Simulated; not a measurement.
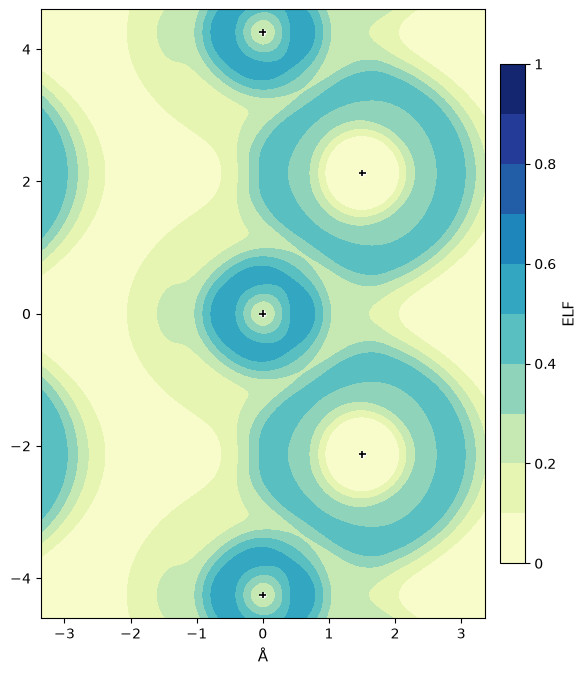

The ELF on a plane through atoms (crosses mark nuclei in the plane).

These are results of DFT r2SCAN, scalar-relativistic, plane waves, PAW, not measurements.

Candidates:
A. SbPd, a = 6.02 Å, b = 6.02 Å, c = 6.02 Å, α = 90.00°, β = 90.00°, γ = 90.00°. Space group F-43m; started from the zincblende prototype, which need not be the ambient phase; computed pressure about −2 GPa in this cell; computed without spin polarisation.
B. PtS, a = 3.74 Å, b = 3.74 Å, c = 5.57 Å, α = 90.00°, β = 90.00°, γ = 120.00°. Space group P6₃/mmc; started from the NiAs prototype, which need not be the ambient phase; computed pressure about −3 GPa in this cell; the program warned that a starting moment wasn't kept; spin-polarised, but the moments vanished.

> Which system is this?

Candidate A: SbPd on the (011) plane of the conventional cell, which holds Pd and Sb. Sb–Pd (2.61 Å): the ELF is about 0.40 at the midpoint; no localised pair shows between them.

Cost: of two timed runs behind this (r2SCAN single point; inputs of 2 to 4 atoms), the shorter took 10 s of wall time and the longer 13 s, on 2 threads of AMD EPYC 9R45 (Zen 5) or Arm Neoverse V1. The hosts were shared with other jobs. The program was a development build.
